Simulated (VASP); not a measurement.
MgC2

```
CELL_PARAMETERS angstrom
5.10202 0.00000 0.00000
0.00000 5.10202 0.00000
0.00000 0.00000 5.10202
ATOMIC_POSITIONS crystal
Mg 0.50000 0.00000 0.00000
Mg 0.00000 0.50000 0.00000
Mg 0.00000 0.00000 0.50000
Mg 0.50000 0.50000 0.50000
C 0.75000 0.25000 0.25000
C 0.25000 0.75000 0.25000
C 0.25000 0.25000 0.75000
C 0.75000 0.75000 0.75000
C 0.25000 0.25000 0.25000
C 0.75000 0.75000 0.25000
C 0.75000 0.25000 0.75000
C 0.25000 0.75000 0.75000
```

Space group Fm-3m; a generated structure, not necessarily the stable one.

The calculation used Kohn-Sham DFT of a periodic cell, PBE, VASP PAW PBE potentials, recommended in VASP 6.6.1.

**What will maps of the valence pseudo-density and electron localisation function show?**

Mg–C (2.21 Å): ρ is about 0.27 e/Å³ halfway; the ELF peaks at about 0.85 in the valence shell of C, 0.7 Å from its nucleus, and is about 0.65 at the midpoint.

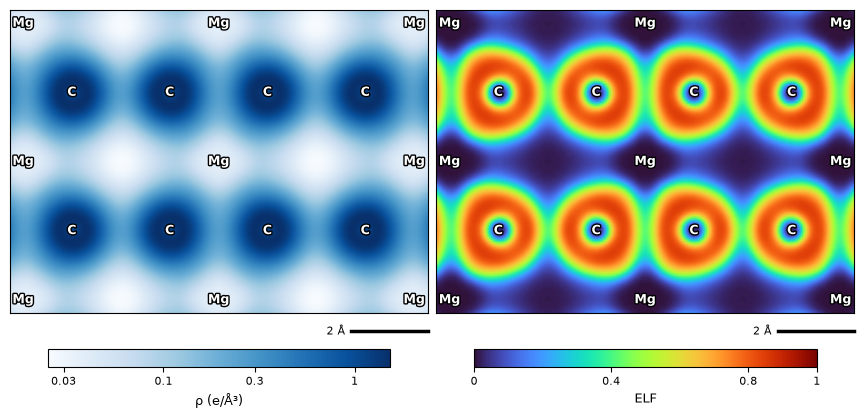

Computed valence pseudo-density and electron localisation function on the (101) plane of the conventional cell, in this order. 

In a PAW calculation such maps are meaningful between the atoms, not at the nuclei.

Cost: the PBE single point behind this (3 atoms in its input) took 52 s (wall time) on one MPI rank of Intel Xeon Platinum 8259CL (Skylake/Cascade Lake). The command was `mpirun -np 1 vasp_std > vasp.out`. The host was shared, so the time is rough.
